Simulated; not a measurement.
## What a change does: single-point calculation on SnO2

System: SnO2 (3 atoms in the cell).
Method of run A: DFT, PBE, norm-conserving pseudopotentials, the program's default files, scalar-relativistic, no spin polarisation.

Its volume is 0.62 times that of the source entry. Text and figures count atoms from 1; the logs count them from 0 in places.

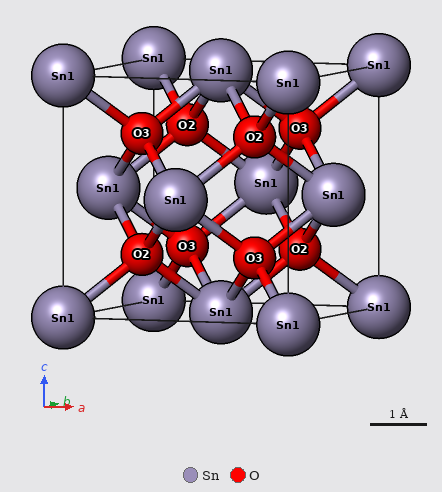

Figure 1. The input geometry (ball-and-stick view of the cell 4 times as large as that of the calculation, set on its symmetry axes, seen at an oblique angle; atoms are numbered from 1 in the order of the input). Near neighbours in the crystal (not all of them lie inside the picture): Sn has 8 O at 1.90 Å; O has 4 Sn at 1.90 Å.

### Input, run A
```yaml
crystal:
  lattice:
    - [0.0, 2.1928028906, 2.1928028906]
    - [2.1928028906, 0.0, 2.1928028906]
    - [2.1928028906, 2.1928028906, 0.0]
  atoms:
    - { symbol: Sn, position: [0.0, 0.0, 0.0] }
    - { symbol: O, position: [0.25, 0.25, 0.25] }
    - { symbol: O, position: [0.75, 0.75, 0.75] }
kpoints:
  mp_grid: { grid: [12, 12, 12] }
scf:
  occupations: { method: fermi_dirac, width: 0.08 }
hamiltonian:
  xc: pbe
  pseudopotentials: { kind: nc }
output:
  forces: true
  stress: true
  eigenvalues: true
```

Launched with:
```bash
dft run input.yaml --threads 1 --pin off --max-ram 3072MiB --backend cpu --events-out ev --progress --plain --runs-dir out
```

Hardware: 1 thread of Intel Xeon @ 2.50GHz (Skylake/Cascade Lake), 32 GiB of memory available, shared host.

### Output, shortened to warnings, some set-up lines, iterations and results (run A)
```
Basis set: ecut = 1240 eV, 2085 PW (Γ), exchange–correlation on 72×72×72 points (8 copies of the dense FFT grid, shifted against one another)
Symmetry: 48 space group operations
k-points: 72 of 1728
Initial density: superposition of atomic densities (chi_scale 0.1, normalization cell, long waves kept (reshape's long-wave potential 0.00 eV rms))
[...]
SCF iter   1: F=—  HF=-3130.378593 eV  |F-HF|=—  |Δ(HF+E_count)|=         —  Δρ=1.96e-1  dr2=5.33e0  ethr=3.10e-3  ⟨swp⟩=12.4  Hψ=10882  notcnv=0
SCF iter   2: F=—  HF=-3128.541187 eV  |F-HF|=—  |Δ(HF+E_count)|=    1.84e0  Δρ=5.69e-2  dr2=2.50e-1  ethr=3.10e-3  ⟨swp⟩=5.7  Hψ=4894  notcnv=0
SCF iter   3: F=—  HF=-3128.482247 eV  |F-HF|=—  |Δ(HF+E_count)|=   5.89e-2  Δρ=2.03e-2  dr2=3.67e-2  ethr=9.62e-4  ⟨swp⟩=5.2  Hψ=3963  notcnv=0
SCF iter   4: F=—  HF=-3128.482205 eV  |F-HF|=—  |Δ(HF+E_count)|=   4.22e-5  Δρ=9.00e-3  dr2=7.70e-3  ethr=1.41e-4  ⟨swp⟩=3.1  Hψ=2459  notcnv=0
SCF iter   5: F=—  HF=-3128.481710 eV  |F-HF|=—  |Δ(HF+E_count)|=   4.95e-4  Δρ=2.01e-3  dr2=3.70e-4  ethr=2.96e-5  ⟨swp⟩=4.1  Hψ=3368  notcnv=0
SCF iter   6: F=—  HF=-3128.481711 eV  |F-HF|=—  |Δ(HF+E_count)|=   6.05e-7  Δρ=2.20e-4  dr2=6.73e-6  ethr=1.42e-6  ⟨swp⟩=4.1  Hψ=3469  notcnv=0
SCF iter   7: F=—  HF=-3128.481709 eV  |F-HF|=—  |Δ(HF+E_count)|=   1.56e-6  Δρ=1.52e-5  dr2=3.44e-8  ethr=3.85e-10  ⟨swp⟩=14.1  Hψ=13292  notcnv=0
SCF iter   8: F=-3128.481709 eV  HF=-3128.481709 eV  |F-HF|=2.48e-10  |Δ(HF+E_count)|=   8.34e-9  Δρ=1.65e-6  dr2=3.42e-10  ethr=1.32e-10  ⟨swp⟩=6.6  Hψ=8220  notcnv=0
SCF 1 converged in 8 iterations: F = -3128.481709 eV  dr2 = 3.42e-10
SCF converged after 8 iterations
Free energy (F): -3128.481709 eV
Harris-Foulkes:  -3128.481709 eV  (|F-HF|=2.48e-10)
Internal energy: -3128.481709 eV  (E = F + TS)
E sigma→0 (E₀):  -3128.481709 eV
Fermi energy:    24.403029 eV
--- Per-component energies (eV) ---
  E_band       = 217.633547
  E_kinetic    = 2089.984232
  E_local      = -821.944662  (includes V_loc(G=0)·N_el)
  E_nonlocal   = -1340.161956
  E_hartree    = 468.402224
  E_xc         = -936.377645
  E_vxc        = -647.047783  (∫ρ·V_xc dr)
  E_ewald      = -2588.383902
  E_smearing   = -0.000000  (= −TS)
  E_closure    = 0.000000  (closes the sum)
  Σ components = -3128.481709   (vs F -3128.481709, Δ=0.00e0)
--- Forces (eV/Å), atoms counted from 1 ---
  atom   1  Sn    -0.00000000     0.00000000     0.00000000
  atom   2  O      0.00000000    -0.00000000     0.00000000
  atom   3  O      0.00000000    -0.00000000     0.00000000
  max |Σ_I F_I| component: 2.78e-17 eV/Å
--- Stress (GPa, compression-positive) ---
      274.134793       0.000000       0.000000
        0.000000     274.134793       0.000000
       -0.000000      -0.000000     274.134793
  P = ⅓ Tr σ = 274.1348 GPa (2741.348 kbar)
```

For run B the input was changed thus:
```diff
-  pseudopotentials: { kind: nc }
+  pseudopotentials: { kind: all_electron, datasets: crystal }
```

How does run B compare with run A?

The total energies belong to different models, so their difference says nothing on which is more stable or more accurate. The pressure goes from 274.13 to 272.11 GPa. The number of SCF iterations is the same. The plane waves at Γ go from 2085 to 869. On the same kind of shared host run B took about 1.7 times as long.

### Output, shortened to warnings, some set-up lines, iterations and results (run B)
```
Basis set: ecut = 660 eV, 869 PW (Γ), exchange–correlation on 54×54×54 points (8 copies of the dense FFT grid, shifted against one another)
Symmetry: 48 space group operations
k-points: 72 of 1728
Initial density: superposition of atomic densities (neutral atoms: chi_scale 0, normalization atom)
[...]
SCF iter   1: F=—  HF=-172182.782227 eV  |F-HF|=—  |Δ(HF+E_count)|=         —  Δρ=2.93e-1  dr2=1.33e1  ethr=5.00e-2  ⟨swp⟩=2.0  Hψ=6364  notcnv=0
SCF iter   2: F=—  HF=-172178.411098 eV  |F-HF|=—  |Δ(HF+E_count)|=    4.37e0  Δρ=8.46e-2  dr2=5.13e-1  ethr=1.90e-3  ⟨swp⟩=2.5  Hψ=5685  notcnv=0  defer=4
SCF iter   3: F=—  HF=-172178.280557 eV  |F-HF|=—  |Δ(HF+E_count)|=   1.31e-1  Δρ=2.52e-2  dr2=5.50e-2  ethr=1.90e-3  ⟨swp⟩=3.0  Hψ=3016  notcnv=0  defer=1
SCF iter   4: F=—  HF=-172178.287324 eV  |F-HF|=—  |Δ(HF+E_count)|=   6.77e-3  Δρ=7.23e-3  dr2=5.01e-3  ethr=2.12e-4  ⟨swp⟩=2.1  Hψ=2391  notcnv=0  defer=4
SCF iter   5: F=—  HF=-172178.287221 eV  |F-HF|=—  |Δ(HF+E_count)|=   1.03e-4  Δρ=8.87e-4  dr2=9.46e-5  ethr=1.93e-5  ⟨swp⟩=3.1  Hψ=3095  notcnv=0  defer=3
SCF iter   6: F=—  HF=-172178.287737 eV  |F-HF|=—  |Δ(HF+E_count)|=   5.16e-4  Δρ=3.21e-4  dr2=6.00e-6  ethr=3.64e-7  ⟨swp⟩=3.0  Hψ=3320  notcnv=0  defer=2
SCF iter   7: F=—  HF=-172178.287717 eV  |F-HF|=—  |Δ(HF+E_count)|=   1.98e-5  Δρ=7.01e-5  dr2=3.13e-7  ethr=2.31e-8  ⟨swp⟩=2.8  Hψ=2230  notcnv=0  defer=1
SCF iter   8: F=-172178.287717 eV  HF=-172178.287717 eV  |F-HF|=7.04e-9  |Δ(HF+E_count)|=   5.15e-8  Δρ=9.55e-6  dr2=9.29e-9  ethr=1.20e-9  ⟨swp⟩=3.0  Hψ=3046  notcnv=0
SCF 1 converged in 8 iterations: F = -172178.287715 eV  dr2 = 9.29e-9
  Residual-converged pass: ⟨swp⟩=3.0  Hψ=2935  notcnv=0  max |occ|·‖R‖ = 6.4e-6 eV (tolerance 6.5e-6 eV)  dr2=9.98e-9  dr2_onsite=4.59e-9  max |Δocc| = 5.4e-18
SCF converged after 8 iterations
Free energy (F): -172178.287715 eV
Harris-Foulkes:  -172178.287715 eV  (|F-HF|=7.04e-9)
Internal energy: -172178.287715 eV  (E = F + TS)
E sigma→0 (E₀):  -172178.287715 eV
Past the cutoff: the bands carry plane waves up to 1.75 times it, of which those up to 1.5 times it add -0.000074 eV an atom, each by itself; the spheres take 0.000063 eV an atom off the energy for waves past 1.75 times it
By the cutoff:   a pressure is off by up to 0.007 GPa (1.2 times the spheres' own share and the shells' term, over an atom's volume, and 0.004 GPa: a bound that held against runs at twice the plane waves)
Past the cutoffs: a stress includes 0.0038 GPa for waves and charges beyond them, in addition to the slope of what the spheres take
In the spheres:  the bands' charges fall short by 6.0e-7 e at most (sound up to 1e-3), those of shells solved beside the bands by 1.6e-7 e (sound up to 5e-4)
Fermi energy:    28.058112 eV
--- Per-component energies (eV) ---
  E_band       = 312.357502
  E_kinetic    = 816.153460
  E_local      = -2919.811671  (includes V_loc(G=0)·N_el)
  E_nonlocal   = -118.550434
  E_hartree    = 1706.278750
  E_xc         = -308.364070
  E_vxc        = -361.376901  (∫ρ·V_xc dr)
  E_paw        = -174912.596677  (= ΣΔE_a)
  E_vpaw       = -9084.135970  (= ΣTr[D̂ρ^β])
  E_ewald      = -5008.917223
  E_smearing   = -0.000000  (= −TS)
  E_closure    = 8567.520150  (closes the sum)
  Σ components = -172178.287715   (vs F -172178.287715, Δ=0.00e0)
  The terms above E_closure are by the made datasets' own strengths, without shells solved beside the bands.
--- Forces (eV/Å), atoms counted from 1 ---
  atom   1  Sn     0.00000000    -0.00000000     0.00000000
  atom   2  O      0.00000000     0.00000000    -0.00000000
  atom   3  O      0.00000000     0.00000000    -0.00000000
  max |Σ_I F_I| component: 2.31e-17 eV/Å
--- Stress (GPa, compression-positive) ---
      272.110056       0.000000       0.000000
       -0.000000     272.110056       0.000000
        0.000000      -0.000000     272.110056
  P = ⅓ Tr σ = 272.1101 GPa (2721.101 kbar)
  It holds what live shells' own plane waves past their cutoff add
```

### The two runs side by side

```tsv
quantity	run A	run B
outcome	converged	converged
free energy per atom (eV)	−1042.8272	−57392.7626
gap on the mesh (eV)	4.96	4.96
pressure (GPa)	274.13	272.11
largest force (eV/Å)	0.000	0.000
SCF iterations	8	8
irreducible k-points	72	72
plane waves at Γ	2085	869
wall time (shared host)	9.8 s	17 s
```

For run A: The cell is under a pressure of 274 GPa at this level, so it is not at its volume of zero pressure. For run B: The cell is under a pressure of 272 GPa at this level, so it is not at its volume of zero pressure.
